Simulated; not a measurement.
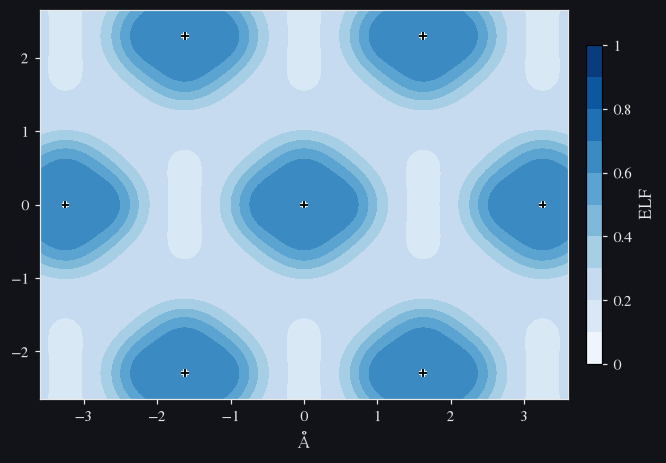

The ELF on a plane through atoms (crosses mark nuclei in the plane).

These are results of an electronic-structure code, DFT, PBE, plane waves (420 eV) with PAW, scalar-relativistic, not measurements.

Candidates:
A. Pt, a = 3.25 Å, b = 3.25 Å, c = 3.25 Å, α = 90.00°, β = 90.00°, γ = 90.00°. Space group Im-3m; set up as Pt, bcc; a generated structure, not necessarily the stable one; changed on purpose from its base cell (volume × 1.08); computed pressure about −15 GPa in this cell.
B. Co, a = 2.50 Å, b = 2.50 Å, c = 8.08 Å, α = 90.00°, β = 90.00°, γ = 120.00°. Space group P6₃/mmc; set up as Co, dhcp; a generated structure, not necessarily the stable one; a base cell at its own volume; spin-polarised.
C. Rh, a = 2.61 Å, b = 7.92 Å, c = 2.64 Å, α = 90.00°, β = 90.00°, γ = 90.00°. Space group Cmcm; set up as Rh, beta-Sn type; a generated structure, not necessarily the stable one; changed on purpose from its base cell (volume × 0.92); computed pressure about 24 GPa in this cell; computed without spin polarisation.

Q: Which candidate gave the map?

A: Candidate A: Pt on the (011) plane of the conventional cell, which holds Pt. Pt–Pt (2.81 Å): the ELF is about 0.30 at the midpoint (no shared electron pair shows on this line).

Run times: 3 timed runs behind this (PBE equation of state) needed 3.8 to 60 s of wall time each, on one thread of Intel Xeon Platinum 8259CL (Skylake/Cascade Lake). Launch command: `dft run input.yaml --threads 1 --pin off --max-ram 3584MiB --backend cpu --events-out ev --progress --plain --runs-dir out`. The hosts were shared, and the program was a development build.
